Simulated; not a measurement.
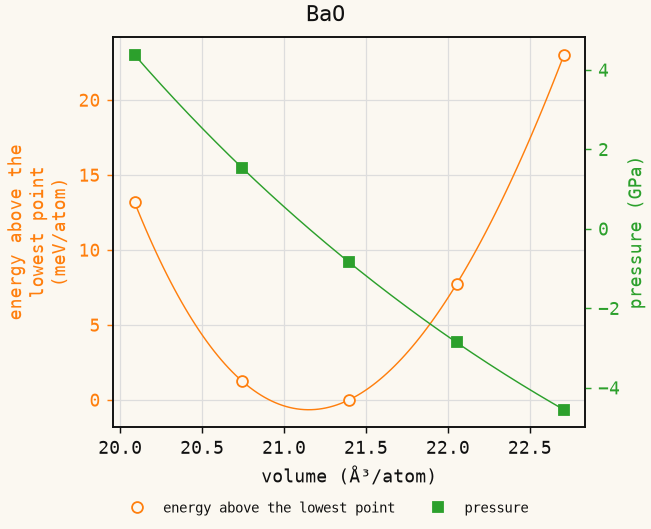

Method: equation of state of a cubic crystal from periodic Kohn-Sham density functional theory without spin, third-order Birch-Murnaghan fit to the free energies; pressure corrected for the finite basis (development build). Level: HSE06.

- structure type: rock salt
- atoms in cell: 2
- space group number: 225
- lattice centring: face-centred primitive
- k mesh: 4×4×4
- occupation method: Fermi–Dirac
- occupation width: 0.05 eV
- wave cutoff: 930 eV
- datasets: hand-made PAW
- density tolerance: 1e-10 eV
- bands: 12
- density cutoff ratio: 5
- search for lower states: default
- exchange singularity: regularized

Energy above the lowest point and pressure against volume for BaO, space group Fm-3m (No. 225) (one of a set of cubic test structures, which need not be the stable phase).

A third-order Birch–Murnaghan fit gives V0 = 21.15 Å³/atom, B0 = 75.4 GPa and B′ = 4.6. The energy above the lowest point is 13.2 meV/atom at volume 20.09 Å³/atom and 23.0 meV/atom at 22.71 Å³/atom; the lowest computed point is at volume 21.40 Å³/atom (0.0 meV/atom), and no other minimum shows. The pressure falls from 4.373 GPa at volume 20.09 Å³/atom to −4.559 GPa at 22.71 Å³/atom, and changes sign near 21.16 Å³/atom.

Note: modest k-mesh, values are not fully converged in k.
